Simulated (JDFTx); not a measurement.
## CuO: geometry relaxation (part 2 of 2)

The same run, continued: CuO (2 atoms in the cell); Kohn-Sham DFT of a periodic cell, TPSS, SG15-PBE-1.2, no spin polarisation (JDFTx 1.7.0 (patched build)); cutoff 1360.57 eV, 5×5×5 k-mesh, fermi-dirac of 0.05 eV. The structure was built on a prototype by a generator; it need not be a known phase.

Geometry of the input (Å; fractional positions):
```
2.5526  0.0000  0.0000
0.0000  2.5526  0.0000
0.0000  0.0000  2.5526
Cu 0.0000  0.0000  0.0000
O  0.5000  0.5000  0.5000
```

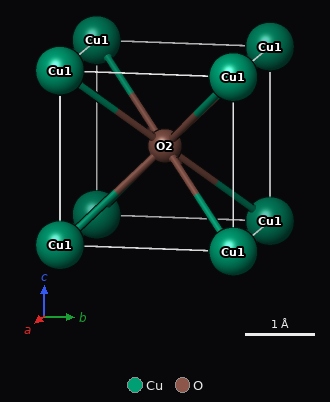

Figure 1. The geometry at step 3 of the log (ball-and-stick view of the cell of the calculation, seen slightly off an axis; atoms are numbered from 1 in the order of the input).

**The program's output, continued**
```
-------- Electronic minimization -----------
Will mix electronic and kinetic density at each iteration.
	FillingsUpdate:  mu: +0.586412299  nElectrons: 25.000000
	FillingsUpdate:  mu: +0.492876247  nElectrons: 25.000000
SCF: Cycle:  0   F: -198.233576230783115   dF: +1.237e-01   |Residual|: 4.818e+00   |deigs|: 4.097e-03
	FillingsUpdate:  mu: +0.573582926  nElectrons: 25.000000
SCF: Cycle:  1   F: -198.274770255215117   dF: -4.119e-02   |Residual|: 1.954e+00   |deigs|: 1.279e-01
	FillingsUpdate:  mu: +0.547384381  nElectrons: 25.000000
SCF: Cycle:  2   F: -198.400265119758814   dF: -1.255e-01   |Residual|: 1.098e+00   |deigs|: 6.167e-02
	FillingsUpdate:  mu: +0.547361865  nElectrons: 25.000000
SCF: Cycle:  3   F: -198.430644992671972   dF: -3.038e-02   |Residual|: 8.841e-02   |deigs|: 1.686e-02
	FillingsUpdate:  mu: +0.545153246  nElectrons: 25.000000
SCF: Cycle:  4   F: -198.429495869625271   dF: +1.149e-03   |Residual|: 2.185e-01   |deigs|: 5.467e-03
	FillingsUpdate:  mu: +0.545582919  nElectrons: 25.000000
SCF: Cycle:  5   F: -198.431046226525979   dF: -1.550e-03   |Residual|: 1.556e-02   |deigs|: 3.289e-03
	FillingsUpdate:  mu: +0.545186559  nElectrons: 25.000000
SCF: Cycle:  6   F: -198.431012654492349   dF: +3.357e-05   |Residual|: 3.182e-02   |deigs|: 7.891e-04
	FillingsUpdate:  mu: +0.545345472  nElectrons: 25.000000
SCF: Cycle:  7   F: -198.431044933586548   dF: -3.228e-05   |Residual|: 9.415e-03   |deigs|: 4.398e-04
	FillingsUpdate:  mu: +0.545434598  nElectrons: 25.000000
SCF: Cycle:  8   F: -198.431047916221161   dF: -2.983e-06   |Residual|: 1.202e-03   |deigs|: 1.676e-04
	FillingsUpdate:  mu: +0.545402057  nElectrons: 25.000000
SCF: Cycle:  9   F: -198.431048043173831   dF: -1.270e-07   |Residual|: 2.450e-04   |deigs|: 2.264e-05
	FillingsUpdate:  mu: +0.545414610  nElectrons: 25.000000
SCF: Cycle: 10   F: -198.431048020179475   dF: +2.299e-08   |Residual|: 1.371e-03   |deigs|: 2.221e-05
	FillingsUpdate:  mu: +0.545411118  nElectrons: 25.000000
SCF: Cycle: 11   F: -198.431048033981739   dF: -1.380e-08   |Residual|: 1.031e-03   |deigs|: 6.593e-06
	FillingsUpdate:  mu: +0.545400993  nElectrons: 25.000000
SCF: Cycle: 12   F: -198.431048050307197   dF: -1.633e-08   |Residual|: 3.105e-04   |deigs|: 1.777e-05
	FillingsUpdate:  mu: +0.545403699  nElectrons: 25.000000
SCF: Cycle: 13   F: -198.431048050615601   dF: -3.084e-10   |Residual|: 7.032e-05   |deigs|: 2.757e-06
	FillingsUpdate:  mu: +0.545405721  nElectrons: 25.000000
SCF: Cycle: 14   F: -198.431048050369299   dF: +2.463e-10   |Residual|: 2.060e-04   |deigs|: 2.888e-06
	FillingsUpdate:  mu: +0.545404070  nElectrons: 25.000000
SCF: Cycle: 15   F: -198.431048050668096   dF: -2.988e-10   |Residual|: 5.594e-06   |deigs|: 2.691e-06
	FillingsUpdate:  mu: +0.545404176  nElectrons: 25.000000
SCF: Cycle: 16   F: -198.431048050683643   dF: -1.555e-11   |Residual|: 2.206e-06   |deigs|: 1.571e-07
SCF: Converged (|Delta E|<1.000000e-09 for 2 iters).

Setting wave functions to eigenvectors of Hamiltonian
# Lattice vectors:
R =
[      4.91385            0            0  ]
[            0      4.91385            0  ]
[            0            0      4.91385  ]
unit cell volume = 118.649

# Strain tensor in Cartesian coordinates:
[    0.0187056            0            0  ]
[            0    0.0187056            0  ]
[            0            0    0.0187056  ]

# Stress tensor in Cartesian coordinates [Eh/a0^3]:
[ -4.45247e-05            0            0  ]
[            0 -4.45247e-05            0  ]
[            0            0 -4.45247e-05  ]

# Ionic positions in cartesian coordinates:
ion Cu   0.000000000025467   0.000000000025467   0.000000000025467 1
ion O   2.456925063723949   2.456925063723949   2.456925063723949 1

# Forces in Cartesian coordinates:
force Cu   0.000000000000000   0.000000000000000   0.000000000000000 1
force O  -0.000000000000000  -0.000000000000000  -0.000000000000000 1

# Energy components:
   Eewald =     -133.2202312419488237
       EH =       58.7949811519304077
     Eloc =     -135.2102745449443830
      Enl =      -62.7954116135974587
      Exc =      -20.8499242014110955
       KE =       94.8512631592398776
-------------------------------------
     Etot =     -198.4295972907315218
       TS =        0.0014507599521074
-------------------------------------
        F =     -198.4310480506836427

LatticeMinimize: Iter:   2  F: -198.431048050683643  |grad|_K:  1.897e-03  alpha:  1.000e+00  linmin: -1.000e+00

-------- Electronic minimization -----------
Will mix electronic and kinetic density at each iteration.
	FillingsUpdate:  mu: +0.545404176  nElectrons: 25.000000
	FillingsUpdate:  mu: +0.533536251  nElectrons: 25.000000
SCF: Cycle:  0   F: -198.427890051891524   dF: +2.157e-03   |Residual|: 5.809e-01   |deigs|: 5.659e-05
	FillingsUpdate:  mu: +0.542688864  nElectrons: 25.000000
SCF: Cycle:  1   F: -198.426079980485639   dF: +1.810e-03   |Residual|: 3.359e-01   |deigs|: 1.593e-02
	FillingsUpdate:  mu: +0.540679567  nElectrons: 25.000000
[... 8 further cycles ...]
SCF: Cycle: 10   F: -198.431065125652054   dF: -7.306e-10   |Residual|: 2.225e-04   |deigs|: 2.481e-06
	FillingsUpdate:  mu: +0.540758274  nElectrons: 25.000000
SCF: Cycle: 11   F: -198.431065125951818   dF: -2.998e-10   |Residual|: 7.623e-05   |deigs|: 1.965e-06
SCF: Converged (|Delta E|<1.000000e-09 for 2 iters).

Setting wave functions to eigenvectors of Hamiltonian
# Lattice vectors:
R =
[      4.92314            0            0  ]
[            0      4.92314            0  ]
[            0            0      4.92314  ]
unit cell volume = 119.324

# Strain tensor in Cartesian coordinates:
[    0.0206321            0            0  ]
[            0    0.0206321            0  ]
[            0            0    0.0206321  ]

# Stress tensor in Cartesian coordinates [Eh/a0^3]:
[ -6.71006e-06            0            0  ]
[            0 -6.71006e-06            0  ]
[            0            0 -6.71006e-06  ]

# Ionic positions in cartesian coordinates:
ion Cu   0.000000000025516   0.000000000025516   0.000000000025516 1
ion O   2.461571540675040   2.461571540675040   2.461571540675040 1

# Forces in Cartesian coordinates:
force Cu   0.000000000000000   0.000000000000000   0.000000000000000 1
force O   0.000000000000000   0.000000000000000   0.000000000000000 1

# Energy components:
   Eewald =     -132.9687639481248596
       EH =       58.9479020982884592
     Eloc =     -135.6094470594068184
      Enl =      -62.7943193380408928
      Exc =      -20.8464970547420272
       KE =       94.8415151602000037
-------------------------------------
     Etot =     -198.4296101418261173
       TS =        0.0014549841257056
-------------------------------------
        F =     -198.4310651259518181

LatticeMinimize: Iter:   3  F: -198.431065125951818  |grad|_K:  2.875e-04  alpha:  1.000e+00  linmin: -1.000e+00

-------- Electronic minimization -----------
Will mix electronic and kinetic density at each iteration.
	FillingsUpdate:  mu: +0.540758274  nElectrons: 25.000000
	FillingsUpdate:  mu: +0.538881708  nElectrons: 25.000000
SCF: Cycle:  0   F: -198.430988707684179   dF: +5.158e-05   |Residual|: 9.091e-02   |deigs|: 2.485e-06
	FillingsUpdate:  mu: +0.540289087  nElectrons: 25.000000
SCF: Cycle:  1   F: -198.430931346578404   dF: +5.736e-05   |Residual|: 5.399e-02   |deigs|: 2.484e-03
	FillingsUpdate:  mu: +0.539996892  nElectrons: 25.000000
[... 6 further cycles ...]
SCF: Cycle:  8   F: -198.431065484253764   dF: -5.294e-10   |Residual|: 2.979e-05   |deigs|: 3.734e-06
	FillingsUpdate:  mu: +0.540030846  nElectrons: 25.000000
SCF: Cycle:  9   F: -198.431065484324705   dF: -7.094e-11   |Residual|: 2.576e-05   |deigs|: 3.582e-07
SCF: Converged (|Delta E|<1.000000e-09 for 2 iters).

Setting wave functions to eigenvectors of Hamiltonian
# Lattice vectors:
R =
[       4.9246            0            0  ]
[            0       4.9246            0  ]
[            0            0       4.9246  ]
unit cell volume = 119.43

# Strain tensor in Cartesian coordinates:
[     0.020935            0            0  ]
[            0     0.020935            0  ]
[            0            0     0.020935  ]

# Stress tensor in Cartesian coordinates [Eh/a0^3]:
[ -6.01544e-07            0            0  ]
[            0 -6.01544e-07            0  ]
[            0            0 -6.01544e-07  ]

# Ionic positions in cartesian coordinates:
ion Cu   0.000000000025523   0.000000000025523   0.000000000025523 1
ion O   2.462302096882342   2.462302096882342   2.462302096882342 1

# Forces in Cartesian coordinates:
force Cu  -0.000000000000000  -0.000000000000000  -0.000000000000000 1
force O  -0.000000000000000  -0.000000000000000   0.000000000000000 1

# Energy components:
   Eewald =     -132.9293125924201320
       EH =       58.9719781173195514
     Eloc =     -135.6721617077593294
      Enl =      -62.7941900643045230
      Exc =      -20.8459663057658382
       KE =       94.8400427178170844
-------------------------------------
     Etot =     -198.4296098351131832
       TS =        0.0014556492115288
-------------------------------------
        F =     -198.4310654843247050

LatticeMinimize: Iter:   4  F: -198.431065484324705  |grad|_K:  2.580e-05  alpha:  1.000e+00  linmin: -1.000e+00

-------- Electronic minimization -----------
Will mix electronic and kinetic density at each iteration.
	FillingsUpdate:  mu: +0.540030846  nElectrons: 25.000000
	FillingsUpdate:  mu: +0.539873125  nElectrons: 25.000000
SCF: Cycle:  0   F: -198.431064952552816   dF: +3.562e-07   |Residual|: 7.515e-03   |deigs|: 1.306e-07
	FillingsUpdate:  mu: +0.539988427  nElectrons: 25.000000
SCF: Cycle:  1   F: -198.431064581492421   dF: +3.711e-07   |Residual|: 4.326e-03   |deigs|: 2.055e-04
	FillingsUpdate:  mu: +0.539966661  nElectrons: 25.000000
[... 4 further cycles ...]
SCF: Cycle:  6   F: -198.431065485877923   dF: -7.560e-12   |Residual|: 3.549e-05   |deigs|: 1.440e-06
	FillingsUpdate:  mu: +0.539969668  nElectrons: 25.000000
SCF: Cycle:  7   F: -198.431065485893981   dF: -1.606e-11   |Residual|: 1.964e-05   |deigs|: 5.011e-07
SCF: Converged (|Delta E|<1.000000e-09 for 2 iters).

Setting wave functions to eigenvectors of Hamiltonian
# Lattice vectors:
R =
[      4.92473            0            0  ]
[            0      4.92473            0  ]
[            0            0      4.92473  ]
unit cell volume = 119.439

# Strain tensor in Cartesian coordinates:
[    0.0209604            0            0  ]
[            0    0.0209604            0  ]
[            0            0    0.0209604  ]

# Stress tensor in Cartesian coordinates [Eh/a0^3]:
[ -8.45207e-08            0            0  ]
[            0 -8.45207e-08            0  ]
[            0            0 -8.45207e-08  ]

# Ionic positions in cartesian coordinates:
ion Cu   0.000000000025524   0.000000000025524   0.000000000025524 1
ion O   2.462363415228446   2.462363415228446   2.462363415228446 1

# Forces in Cartesian coordinates:
force Cu   0.000000000000000   0.000000000000000   0.000000000000000 1
force O   0.000000000000000  -0.000000000000000  -0.000000000000000 1

# Energy components:
   Eewald =     -132.9260023557808950
       EH =       58.9739823951177655
     Eloc =     -135.6774081531655440
      Enl =      -62.7941641801896324
      Exc =      -20.8459201598667825
       KE =       94.8399026731196244
-------------------------------------
     Etot =     -198.4296097807654746
       TS =        0.0014557051285169
-------------------------------------
        F =     -198.4310654858939813

LatticeMinimize: Iter:   5  F: -198.431065485893981  |grad|_K:  3.625e-06  alpha:  1.000e+00  linmin: -1.000e+00
LatticeMinimize: Converged (|Delta F|<1.000000e-06 for 2 iters).

Dumping 'run.eigStats' ...
	eMin: -3.602644 at state 0 ( [ +0.000000 +0.000000 +0.000000 ] spin 0 )
	HOMO: +0.539818 at state 4 ( [ +0.000000 +0.200000 +0.400000 ] spin 0 )
	mu  : +0.539970
	LUMO: +0.540525 at state 9 ( [ +0.400000 +0.400000 +0.400000 ] spin 0 )
	eMax: +1.478871 at state 4 ( [ +0.000000 +0.200000 +0.400000 ] spin 0 )
	HOMO-LUMO gap: +0.000707
	Optical gap  : +0.032233 at state 9 ( [ +0.400000 +0.400000 +0.400000 ] spin 0 )
Done!
```

**Trajectory as extended XYZ (Å, eV, eV/Å), 6 frames, from step=0 to step=5**
```
2
Lattice="2.5525 0.0000 0.0000 0.0000 2.5525 0.0000 0.0000 0.0000 2.5525" Properties=species:S:1:pos:R:3:forces:R:3 step=0 energy=-5399.54024
Cu    0.0000    0.0000    0.0000    0.0000   0.0000   0.0000
O     1.2763    1.2763    1.2763    0.0000   0.0000   0.0000
2
Lattice="2.5584 0.0000 0.0000 0.0000 2.5584 0.0000 0.0000 0.0000 2.5584" Properties=species:S:1:pos:R:3:forces:R:3 step=1 energy=-5399.54972
Cu    0.0000    0.0000    0.0000    0.0000   0.0000   0.0000
O     1.2792    1.2792    1.2792    0.0000   0.0000   0.0000
2
Lattice="2.6003 0.0000 0.0000 0.0000 2.6003 0.0000 0.0000 0.0000 2.6003" Properties=species:S:1:pos:R:3:forces:R:3 step=2 energy=-5399.58389
Cu    0.0000    0.0000    0.0000    0.0000   0.0000   0.0000
O     1.3001    1.3001    1.3001    0.0000   0.0000   0.0000
2
Lattice="2.6052 0.0000 0.0000 0.0000 2.6052 0.0000 0.0000 0.0000 2.6052" Properties=species:S:1:pos:R:3:forces:R:3 step=3 energy=-5399.58436
Cu    0.0000    0.0000    0.0000    0.0000   0.0000   0.0000
O     1.3026    1.3026    1.3026    0.0000   0.0000   0.0000
2
Lattice="2.6060 0.0000 0.0000 0.0000 2.6060 0.0000 0.0000 0.0000 2.6060" Properties=species:S:1:pos:R:3:forces:R:3 step=4 energy=-5399.58437
Cu    0.0000    0.0000    0.0000    0.0000   0.0000   0.0000
O     1.3030    1.3030    1.3030    0.0000   0.0000   0.0000
2
Lattice="2.6061 0.0000 0.0000 0.0000 2.6061 0.0000 0.0000 0.0000 2.6061" Properties=species:S:1:pos:R:3:forces:R:3 step=5 energy=-5399.58437
Cu    0.0000    0.0000    0.0000    0.0000   0.0000   0.0000
O     1.3030    1.3030    1.3030    0.0000   0.0000   0.0000
```

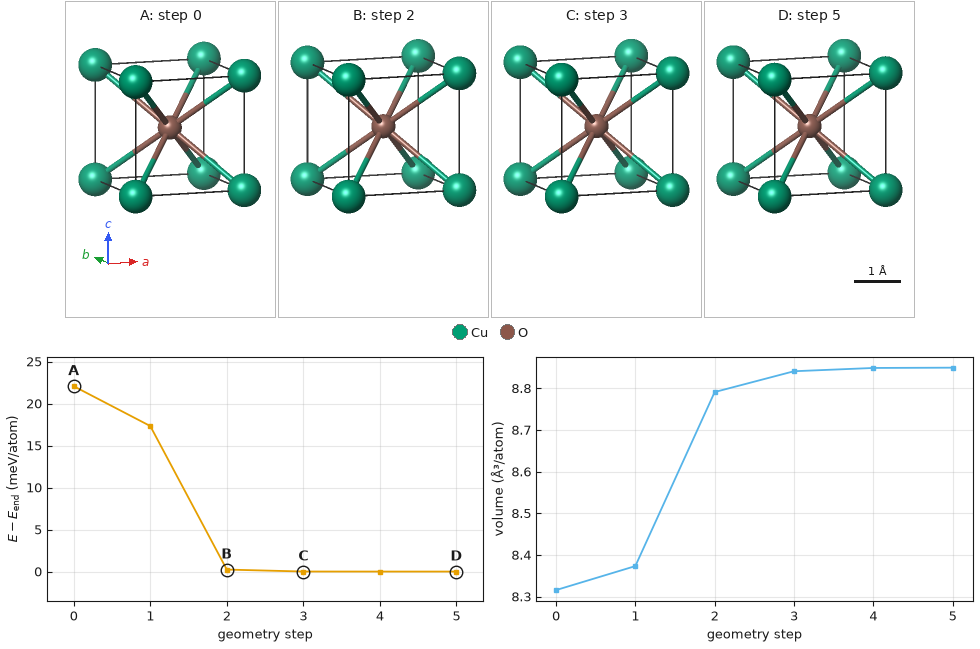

Figure 2. Frames of the relaxation (ball-and-stick view of the cell of the calculation, seen slightly off an axis) above the curves, on which the letters mark them (steps are counted from 0).

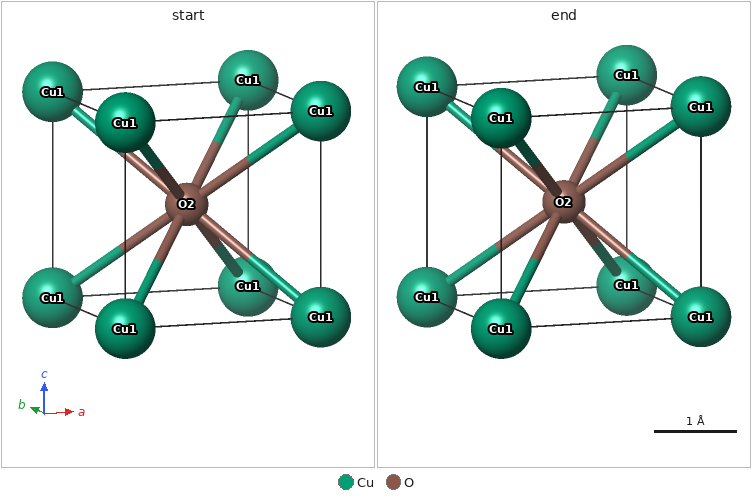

Figure 3. Before (left) and after (right) the relaxation, at one scale (ball-and-stick view of the cell of the calculation, seen slightly off an axis). The energy falls by 22.1 meV per atom in 5 geometry steps. All forces vanish by symmetry, so only the cell relaxes. No atom moves by more than 0.005 Å relative to the cell. The volume changes by +6.4 %, with a = b = c 2.553 → 2.606 Å (+2.1 %). Among the contacts that change: Cu1–O2 2.211 → 2.257 Å. The space group stays Pm-3m (No. 221). (Atoms are counted from 1 in the order of the input.)

Hardware: one thread of Intel Xeon 6975P-C (Granite Rapids). Launch command: `jdftx -c 1 -i CuO.in -o CuO.out`.
